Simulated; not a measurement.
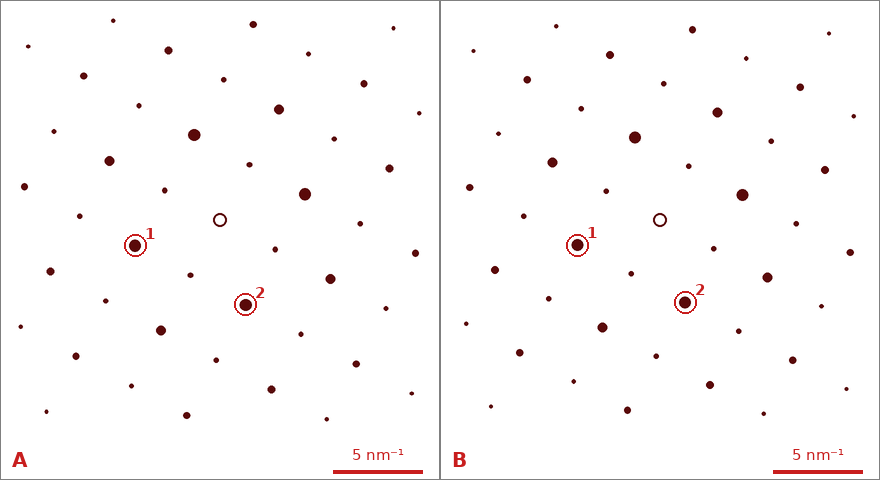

Kinematic electron diffraction patterns (300 kV, B = 0.5 Å², same scale) along [110] of the run's own cell, for the start and the end of one relaxation of YSi2Ir2 with DFT PBE, scalar-relativistic, plane waves, PAW. k mesh 10×10×10. The start is a known structure type, and the relaxation ends in the nearest stationary point of its symmetry, not necessarily the ground state. Spot 1 is -1 1 -1 and spot 2 is -1 1 1 in both.

Start structure:

```yaml
crystal:
  lattice:
    - [-1.98593, 1.98593, 5.20078]
    - [1.98593, -1.98593, 5.20078]
    - [1.98593, 1.98593, -5.20078]
  atoms:
    - { symbol: Y, position: [0.00000, 0.00000, 0.00000] }
    - { symbol: Ir, position: [0.75000, 0.25000, 0.50000] }
    - { symbol: Ir, position: [0.25000, 0.75000, 0.50000] }
    - { symbol: Si, position: [0.37400, 0.37400, 0.00000] }
    - { symbol: Si, position: [0.62600, 0.62600, 0.00000] }
```

Question: Which pattern belongs to the start structure, and which to the relaxed one?

Answer: A is the start: its cell gives d(1) = 1.986 Å, d(2) = 1.986 Å and an angle of 90.0°. B is the relaxed structure, with d(1) = 2.040 Å (+2.7 %), d(2) = 2.040 Å (+2.7 %) and 90.0°.

Question: What did the relaxation do to the structure and the energy?

Answer: The volume changed by +1.2 % to 16.61 Å³ an atom; with the mean shift removed, the atoms moved by up to 0.04 Å relative to the cell (Si most); the space group stayed I4/mmm (No. 139); the free energy fell by 46 meV an atom. Relaxed cell: a = 5.762 Å, b = 5.762 Å, c = 5.762 Å, α = 138.52°, β = 138.52°, γ = 60.10°.

The PBE cell relaxation behind this (5 atoms in its input) needed 24 s of wall time on 4 threads of Arm Neoverse V2, with a peak memory of 0.56 GiB. Launch command: `dft run input.yaml --threads 4 --pin off --max-ram 7168MiB --backend cpu --events-out ev --progress --plain --runs-dir out`. The host was shared with other jobs. The program was a development build.
